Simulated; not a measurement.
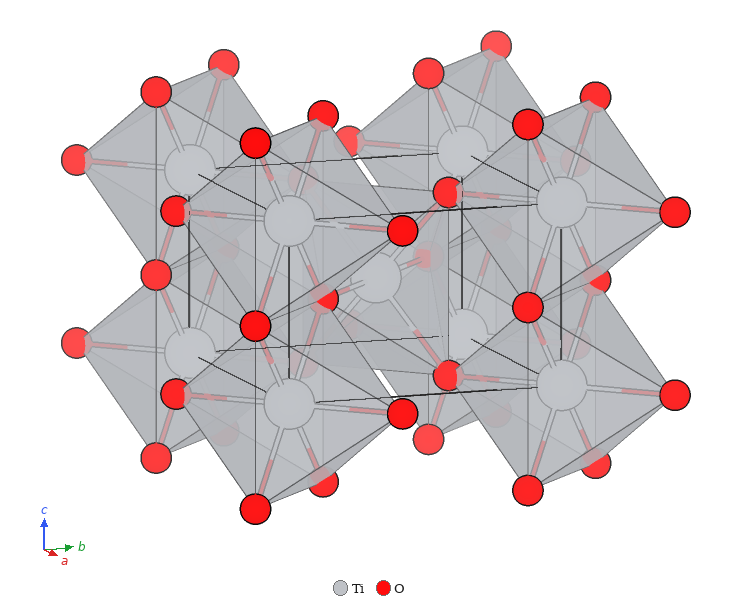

View slightly off an axis, drawn as a polyhedral model. The parallelepiped is the conventional unit cell. A few atoms beyond the faces are included.

TiO2, rutile, space group P4_2/mnm (No. 136), a = 4.597 Å, b = 4.597 Å, c = 2.953 Å, α = 90.00°, β = 90.00°, γ = 90.00°. Origin of the cell: a structure type filled with these elements by a generator (whether the compound takes this form wasn't checked). Earlier steps of the study may have refined or changed the cell and positions. A calculation with the program used it as input.

This one geometry was computed with an electronic-structure code (DFT, plane waves, PAW) at six levels of theory: LDA, dielectric-dependent PBE0 (fraction 1/eps_inf of PBE), PBE0, HSE06, PBE and Hartree-Fock. It was relaxed beforehand with r2SCAN.

> Which level gives the highest pressure at this volume, and what does that say about its equilibrium volume?

Highest: PBE (5.2 GPa), which points to the largest equilibrium volume. Lowest, with the smallest volume: LDA (-8.1 GPa). Levels within 0.5 GPa of each other can't be told apart.

> How does the band gap change with the level of theory?

LDA: a gap of 1.80 eV, direct; PBE: a gap of 1.89 eV, direct; dielectric-dependent PBE0 (fraction 1/eps_inf of PBE): a gap of 3.00 eV, direct; HSE06: a gap of 3.38 eV, direct; PBE0: a gap of 4.14 eV, direct; Hartree-Fock: a gap of 12.48 eV, indirect.

> Collect the results in a table.

| level | cutoff (eV) | k-mesh of the run's cell | gap (eV) | pressure (GPa) |
| --- | --- | --- | --- | --- |
| LDA | 420 | 6×6×8 | 1.80 | -8.1 |
| dielectric-dependent PBE0 (fraction 1/eps_inf of PBE) | 420 | 4×4×6 | 3.00 | 0.9 |
| PBE0 | 420 | 4×4×6 | 4.14 | -2.9 |
| HSE06 | 420 | 4×4×6 | 3.38 | -2.8 |
| PBE | 420 | 6×6×8 | 1.89 | 5.2 |
| Hartree-Fock | 420 | 4×4×6 | 12.48 | -2.5 |

Gaps are taken on the k-mesh, the band path or extra points of each run.

Time and hardware: 6 timed runs behind this (inputs of 6 atoms) took 1.8 to 70 s of wall time each (median 48 s), on 4 threads of Arm Neoverse V1. For example: LDA single point, 1.8 s; PBE band structure, 2.4 s; HSE06 single point, 47 s; PBE0 single point, 48 s. Launch command: `dft run input.yaml --threads 4 --pin off --max-ram 7372MiB --backend cpu --events-out ev --progress --plain --runs-dir out`. The times give a sense of scale, and aren't a controlled comparison. The hosts were shared, so the times are rough. The program was a development build.
